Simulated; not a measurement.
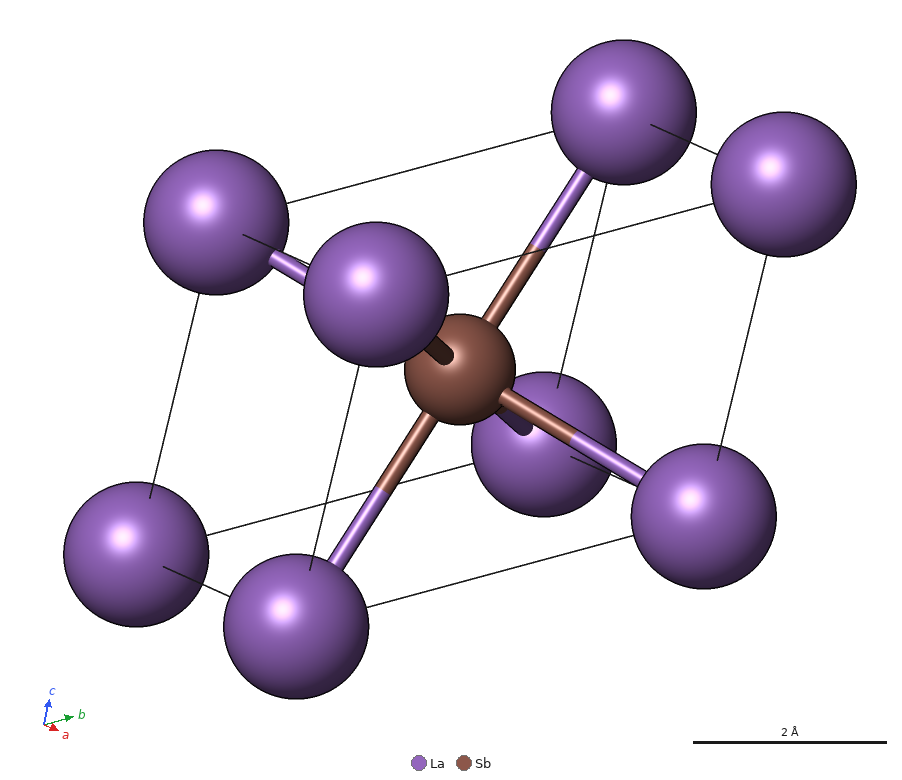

An orthographic ball-and-stick view of the structure, slightly off an axis. The lines enclose the simulation cell; boundary atoms appear with their images.

```yaml
crystal:
  lattice:
    - [0.00000, 3.16726, 3.16726]
    - [3.16726, 0.00000, 3.16726]
    - [3.16726, 3.16726, 0.00000]
  atoms:
    - { symbol: La, position: [0.00000, 0.00000, 0.00000] }
    - { symbol: Sb, position: [0.50000, 0.50000, 0.50000] }
```

The calculation used DFT, PAW plane waves, r2SCAN, with an energy cutoff of 500 eV, a 9×9×9 grid in reciprocal space, Fermi-Dirac smearing of 0.1 eV, no spin polarisation.

> What does a Bader analysis give?

La +1.53 e; Sb -1.53 e.

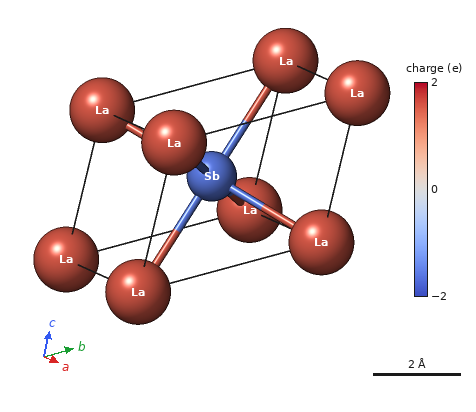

The atoms coloured by those charges.

The picture shows a generated cell, made by putting these elements into a known structure type (the compound may or may not exist in this form); the geometry isn't optimised. A calculation with the program used it as input.

At this level of theory the cell isn't at rest (compressed, at 7 GPa), so its distances can differ from those at equilibrium, the more so the softer the solid.

Timing: the run behind this (2 atoms in its input) took 15 s of wall time on one thread (processor not recorded). The program was a development build.
